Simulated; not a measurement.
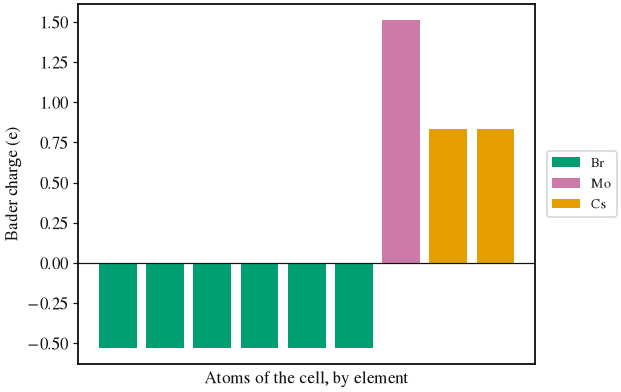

Bader charges of the atoms (positive: electrons lost).

Structure: Cs2MoBr6, space group Fm-3m (No. 225), 9 atoms in the cell.

Level of theory: DFT with PBE, PAW plane waves, no spin polarisation, 6×6×6 k mesh, 420 eV cutoff.

Question: What are the charges by element?

Answer: The Bader charges are Mo +1.51 e, Cs +0.84 e and Br −0.53 e. Summed over the cell, Cs gives up most (1.7 e) and Br takes most (3.2 e).

The structure was built from a prototype or by substitution, so it need not be a known phase. The atoms aren't at rest in this cell (largest force 1.3 eV/Å), so the relaxed material can differ.

Time and hardware: the run behind this (9 atoms in its input) took 78 s of wall time on one thread (processor not recorded). The program was a development build.
